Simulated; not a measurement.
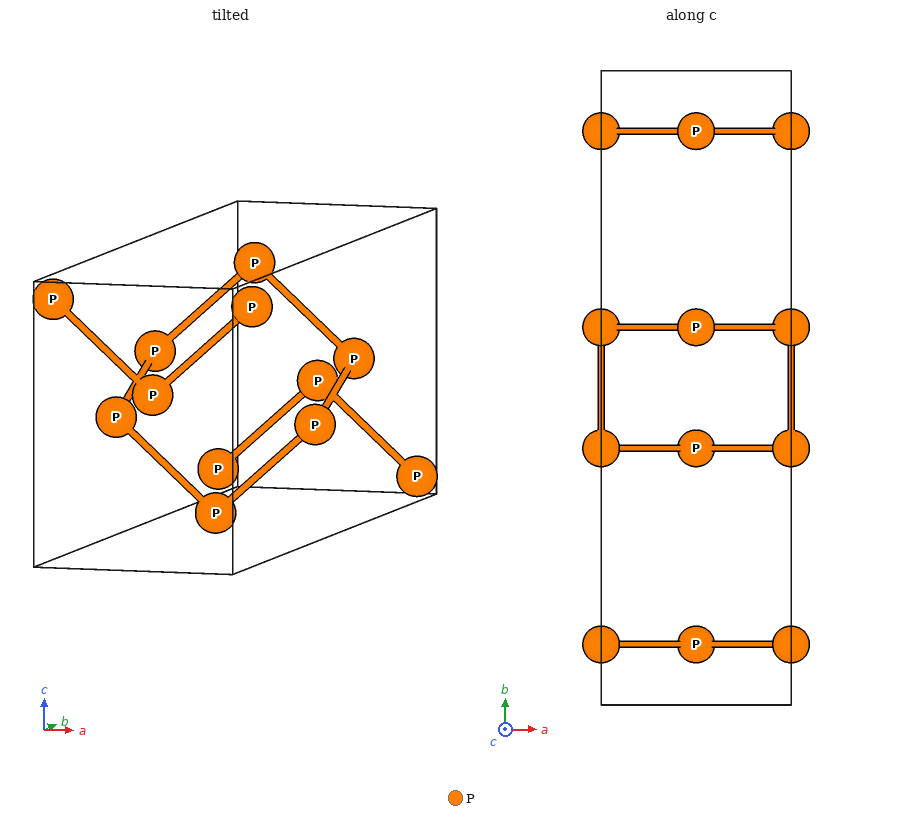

Structure drawing (ball-and-stick), viewed slightly off an axis and along the c axis. The parallelepiped is the conventional unit cell.

Describe the crystal.

The element is phosphorus. The symmetry is that of Cmce (No. 64), on a base-centred orthorhombic lattice. The cell holds eight atoms. The coordination shell of P holds three P in a trigonal pyramidal arrangement. The contacts within bonding distance build P layers parallel to (010).

It goes back to a structure type known for this element. It was relaxed at fixed volume with the program, DFT r2SCAN, scalar-relativistic, plane waves, PAW.

Timing: a run of the r2SCAN fixed-volume relaxation behind this (4 atoms in its input) took 96 s of wall time on 4 threads (processor not recorded). The program was a development build.
